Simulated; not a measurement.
**Two runs on IrO**

System: IrO (F-43m, 2 atoms in the cell).
Method of run 1: DFT PBE, scalar-relativistic, plane waves, PAW, no spin polarisation.

The structure was built on a prototype by a generator; it need not be a known phase. Text and figures count atoms from 1; the logs count them from 0 in places.

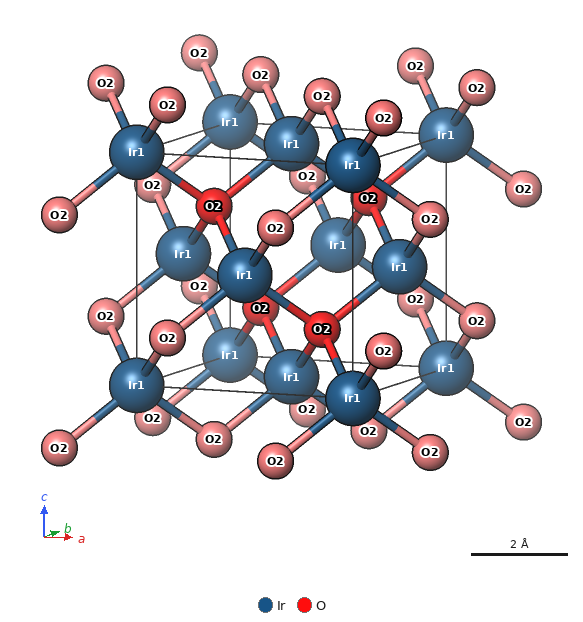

Figure 1. The structure (ball-and-stick view of the cell 4 times as large as that of the calculation, set on its symmetry axes, seen slightly off an axis; neighbours outside the cell are drawn fainter; atoms are numbered from 1 in the order of the input). An atom can appear more than once, as a periodic image.

### The input, run 1
```yaml
crystal:
  lattice:
    - [0.0, 2.4765534208, 2.4765534208]
    - [2.4765534208, 0.0, 2.4765534208]
    - [2.4765534208, 2.4765534208, 0.0]
  atoms:
    - { symbol: Ir, position: [0.0, 0.0, 0.0] }
    - { symbol: O, position: [0.25, 0.25, 0.25] }
basis:
  ecutwfc: 420
kpoints:
  mp_grid: { grid: [16, 16, 16] }
hamiltonian:
  xc: pbe
scf:
  occupations: { method: gaussian, width: 0.1 }
output:
  forces: true
  stress: true
  eigenvalues: true
```

Command:
```bash
dft run input.yaml --threads 1 --pin off --max-ram 2560MiB --backend cpu --events-out ev --progress --plain --runs-dir out
```

Hardware: 1 thread of Intel Xeon @ 2.50GHz (Skylake/Cascade Lake), 16 GiB of memory available, shared host.

### Output, shortened to warnings, some set-up lines, iterations and results (run 1)
```
Basis set: ecut = 420 eV, 609 PW (Γ), exchange–correlation on 48×48×48 points (8 copies of the dense FFT grid, shifted against one another)
Symmetry: 24 space group operations
k-points: 145 of 4096 (time reversal used)
Initial density: superposition of atomic densities (neutral atoms: chi_scale 0, normalization atom), corrected by the library's trained network
[...]
SCF iter   1: F=—  HF=-12498.699922 eV  |F-HF|=—  |Δ(HF+E_count)|=         —  Δρ=5.19e-3  dr2=8.65e-3  ethr=1.77e-3  ⟨swp⟩=4.6  Hψ=10095  notcnv=0
SCF iter   2: F=—  HF=-12498.701545 eV  |F-HF|=—  |Δ(HF+E_count)|=   1.62e-3  Δρ=1.05e-3  dr2=3.80e-4  ethr=3.76e-5  ⟨swp⟩=2.3  Hψ=4691  notcnv=0
SCF iter   3: F=—  HF=-12498.701552 eV  |F-HF|=—  |Δ(HF+E_count)|=   6.30e-6  Δρ=1.19e-4  dr2=5.46e-6  ethr=1.65e-6  ⟨swp⟩=2.2  Hψ=3154  notcnv=0
SCF iter   4: F=—  HF=-12498.701578 eV  |F-HF|=—  |Δ(HF+E_count)|=   2.61e-5  Δρ=1.35e-5  dr2=2.77e-8  ethr=2.38e-8  ⟨swp⟩=2.1  Hψ=3098  notcnv=0
SCF iter   5: F=-12498.701578 eV  HF=-12498.701578 eV  |F-HF|=1.26e-9  |Δ(HF+E_count)|=   4.57e-8  Δρ=2.88e-6  dr2=2.53e-9  ethr=1.20e-10  ⟨swp⟩=2.0  Hψ=3342  notcnv=0
SCF iter   6: F=-12498.701578 eV  HF=-12498.701578 eV  |F-HF|=1.46e-11  |Δ(HF+E_count)|=  3.38e-10  Δρ=4.65e-7  dr2=3.65e-11  ethr=1.10e-11  ⟨swp⟩=2.7  Hψ=7412  notcnv=0
SCF 1 converged in 6 iterations: F = -12498.701578 eV  dr2 = 3.65e-11
SCF converged after 6 iterations
Free energy (F): -12498.701578 eV
Harris-Foulkes:  -12498.701578 eV  (|F-HF|=1.46e-11)
Internal energy: -12498.689932 eV  (E = F + TS)
E sigma→0 (E₀):  -12498.695755 eV
Entropy (-TS):   -0.011646 eV (-5.823 meV/atom)
Fermi energy:    12.893468 eV
--- Per-component energies (eV) ---
  E_band       = -273.959445
  E_kinetic    = 791.979445
  E_local      = -2049.074667  (includes V_loc(G=0)·N_el)
  E_nonlocal   = 122.168594
  E_hartree    = 757.710242
  E_xc         = -336.862203
  E_vxc        = -387.576912  (∫ρ·V_xc dr)
  E_paw        = -9380.835978  (= ΣΔE_a)
  E_vpaw       = -266.878554  (= ΣTr[D̂ρ^β])
  E_aug_tail   = 0.002316  (compensation charges beyond the density's cutoff)
  E_ewald      = -2403.777680
  E_smearing   = -0.011646  (= −TS)
  E_closure    = 0.000000  (closes the sum)
  Σ components = -12498.701578   (vs F -12498.701578, Δ=0.00e0)
--- Forces (eV/Å), atoms counted from 1 ---
  atom   1  Ir    -0.00000000     0.00000000    -0.00000000
  atom   2  O      0.00000000    -0.00000000    -0.00000000
  max |Σ_I F_I| component: 6.48e-17 eV/Å
--- Stress (GPa, compression-positive) ---
      -15.316798       0.000000       0.000000
       -0.000000     -15.316798      -0.000000
        0.000000      -0.000000     -15.316798
  P = ⅓ Tr σ = -15.3168 GPa (-153.168 kbar)
```

For run 2 the input was changed thus:
```diff
-    - [0.0, 2.4765534208, 2.4765534208]
-    - [2.4765534208, 0.0, 2.4765534208]
-    - [2.4765534208, 2.4765534208, 0.0]
+    - [0.0, 2.6026921985, 2.6026921985]
+    - [2.6026921985, 0.0, 2.6026921985]
+    - [2.6026921985, 2.6026921985, 0.0]
```

Predict how the results change.

With the same functional and potentials, run 2 lies 317.4 meV per atom higher. The pressure goes from −15.32 to −24.53 GPa. The volume per atom goes from 15.19 to 17.63 Å³. The number of SCF iterations is the same. The plane waves at Γ go from 609 to 701.

### Output, shortened to warnings, some set-up lines, iterations and results (run 2)
```
Basis set: ecut = 420 eV, 701 PW (Γ), exchange–correlation on 50×50×50 points (8 copies of the dense FFT grid, shifted against one another)
Symmetry: 24 space group operations
k-points: 145 of 4096 (time reversal used)
Initial density: superposition of atomic densities (neutral atoms: chi_scale 0, normalization atom), corrected by the library's trained network
[...]
SCF iter   1: F=—  HF=-12498.066447 eV  |F-HF|=—  |Δ(HF+E_count)|=         —  Δρ=6.13e-3  dr2=1.61e-2  ethr=1.77e-3  ⟨swp⟩=4.9  Hψ=10091  notcnv=0
SCF iter   2: F=—  HF=-12498.066755 eV  |F-HF|=—  |Δ(HF+E_count)|=   3.08e-4  Δρ=1.17e-3  dr2=5.30e-4  ethr=7.02e-5  ⟨swp⟩=2.0  Hψ=3744  notcnv=0  defer=1
SCF iter   3: F=—  HF=-12498.066787 eV  |F-HF|=—  |Δ(HF+E_count)|=   3.14e-5  Δρ=2.64e-4  dr2=3.11e-5  ethr=2.31e-6  ⟨swp⟩=2.4  Hψ=3261  notcnv=0  defer=1
SCF iter   4: F=—  HF=-12498.066776 eV  |F-HF|=—  |Δ(HF+E_count)|=   1.07e-5  Δρ=7.84e-5  dr2=1.56e-6  ethr=1.35e-7  ⟨swp⟩=3.0  Hψ=3953  notcnv=0  defer=1
SCF iter   5: F=-12498.066775 eV  HF=-12498.066775 eV  |F-HF|=2.99e-8  |Δ(HF+E_count)|=   3.67e-7  Δρ=8.68e-6  dr2=1.46e-8  ethr=6.79e-9  ⟨swp⟩=2.8  Hψ=3689  notcnv=0  defer=1
SCF iter   6: F=-12498.066775 eV  HF=-12498.066775 eV  |F-HF|=1.15e-10  |Δ(HF+E_count)|=   3.50e-8  Δρ=1.63e-6  dr2=5.41e-10  ethr=6.36e-11  ⟨swp⟩=2.7  Hψ=7512  notcnv=0
SCF 1 converged in 6 iterations: F = -12498.066775 eV  dr2 = 5.41e-10
SCF converged after 6 iterations
Free energy (F): -12498.066775 eV
Harris-Foulkes:  -12498.066775 eV  (|F-HF|=1.15e-10)
Internal energy: -12498.053438 eV  (E = F + TS)
E sigma→0 (E₀):  -12498.060107 eV
Entropy (-TS):   -0.013337 eV (-6.669 meV/atom)
Fermi energy:    10.071030 eV
--- Per-component energies (eV) ---
  E_band       = -323.820640
  E_kinetic    = 787.580889
  E_local      = -2228.066501  (includes V_loc(G=0)·N_el)
  E_nonlocal   = 122.218064
  E_hartree    = 822.937295
  E_xc         = -335.090105
  E_vxc        = -385.090897  (∫ρ·V_xc dr)
  E_paw        = -9380.356178  (= ΣΔE_a)
  E_vpaw       = -266.340012  (= ΣTr[D̂ρ^β])
  E_aug_tail   = 0.002339  (compensation charges beyond the density's cutoff)
  E_ewald      = -2287.279241
  E_smearing   = -0.013337  (= −TS)
  E_closure    = 0.000000  (closes the sum)
  Σ components = -12498.066775   (vs F -12498.066775, Δ=0.00e0)
--- Forces (eV/Å), atoms counted from 1 ---
  atom   1  Ir    -0.00000000    -0.00000000    -0.00000000
  atom   2  O      0.00000000    -0.00000000     0.00000000
  max |Σ_I F_I| component: 5.55e-17 eV/Å
--- Stress (GPa, compression-positive) ---
      -24.530599       0.000000       0.000000
        0.000000     -24.530599      -0.000000
        0.000000      -0.000000     -24.530599
  P = ⅓ Tr σ = -24.5306 GPa (-245.306 kbar)
```

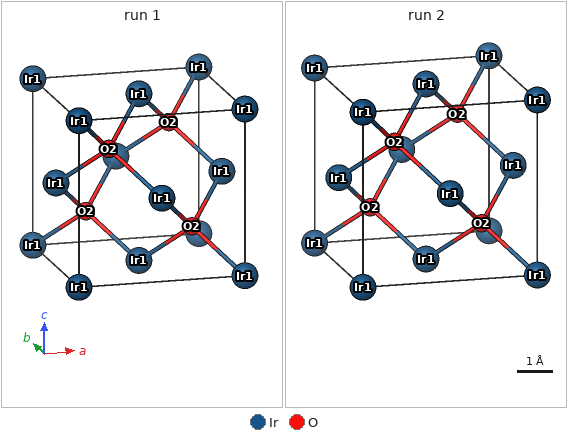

Figure 2. The two input geometries at one scale (ball-and-stick view of the cell 4 times as large as that of the calculation, set on its symmetry axes, seen slightly off an axis). The atoms keep their places relative to the cell (all moves are under 0.005 Å). The drawn cell changes as follows: a = b = c 4.953 → 5.205 Å (+5.1 %); the volume changes by +16.1 %. Among the contacts that change: Ir1–O2 2.145 → 2.254 Å.

### The two runs side by side

```tsv
quantity	run 1	run 2
outcome	converged	converged
free energy per atom (eV)	−6249.3508	−6249.0334
energy per atom, smearing taken to zero (eV)	−6249.3479	−6249.0301
gap on the mesh (eV)	0.00	0.00
pressure (GPa)	−15.32	−24.53
volume per atom (Å³)	15.19	17.63
largest force (eV/Å)	0.000	0.000
SCF iterations	6	6
irreducible k-points	145	145
plane waves at Γ	609	701
wall time (shared host)	4.4 s	5 s
```

For both runs: Spin–orbit coupling is left out, which matters for Ir. The cell holds an odd number of electrons but the run has no spin polarisation. For run 1: The cell is under a tension of 15.3 GPa at this level, so it is not at its volume of zero pressure. For run 2: The cell is under a tension of 25 GPa at this level, so it is not at its volume of zero pressure.
